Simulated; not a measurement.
Input

```
crystal:
  lattice:
    - [0.0, 2.544713586, 2.544713586]
    - [2.544713586, 0.0, 2.544713586]
    - [2.544713586, 2.544713586, 0.0]
  atoms:
    - { symbol: Zr, position: [0.0, 0.0, 0.0] }
    - { symbol: O, position: [0.25, 0.25, 0.25] }
    - { symbol: O, position: [0.75, 0.75, 0.75] }
kpoints:
  mp_grid: { grid: [6, 6, 6] }
  band_path:
    path:
      - [0.0, 0.0, 0.0]
      - [0.5, 0.0, 0.5]
      - [0.625, 0.25, 0.625]
      - [0.375, 0.375, 0.75]
      - [0.5, 0.5, 0.5]
      - [0.5, 0.25, 0.75]
      - [0.0, 0.5, 0.5]
    npoints: 1
hamiltonian:
  xc: hse06
scf:
  occupations: { method: fixed }
  n_extra_bands: 4
output:
  forces: true
  stress: true
  eigenvalues: true
  write_density: true
  write_potential: true
  elf: true
  volumetric_format: npy
```

Launched as:

```sh
dft run input.yaml --threads 2 --pin off --max-ram 2211MiB --backend cpu --events-out ev --progress --plain --runs-dir out
```

Below, planes, directions and counts refer to the conventional cell (a = 5.09 Å, b = 5.09 Å, c = 5.09 Å, α = 90.00°, β = 90.00°, γ = 90.00°).

Space group Fm-3m; started from the fluorite prototype, which need not be the ambient phase; computed pressure about −3 GPa in this cell.

Computed with DFT, HSE06, plane waves, PAW.

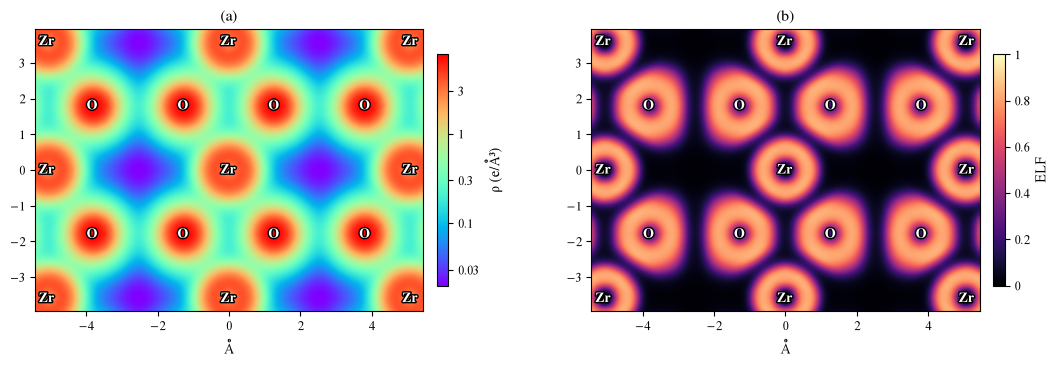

ZrO$_{2}$. (a) valence pseudo-density; (b) electron localisation function on the (011) plane of the conventional cell.

**What do the fields say about this system?**

- The section cuts through Zr and O sites.
- Zr–O (2.20 Å): ρ at the midpoint is about 0.53 e/Å³; the ELF peaks at about 0.85 in the valence shell of O, 0.6 Å from its nucleus, and drops to about 0.20 between the two atoms: no shared electron pair shows on this line.
- Between the atoms the lowest density in this plane is 0.02 e/Å³.
- The features right at Zr lie inside the PAW spheres, where the map follows smoothed inner orbitals and isn't to be read closely.

**Metal or insulator at this level of theory?**

It is gapped, with a Kohn–Sham gap of 5.0 eV on the k-point mesh (the band edges may lie off the mesh, which would make the gap smaller).

Time and hardware: the HSE06 single point behind this (3 atoms in its input) needed 39 s of wall time on 2 threads of Intel Xeon 6975P-C (Granite Rapids), with a peak memory of 1.2 GiB. The host was shared, and the program was a development build.
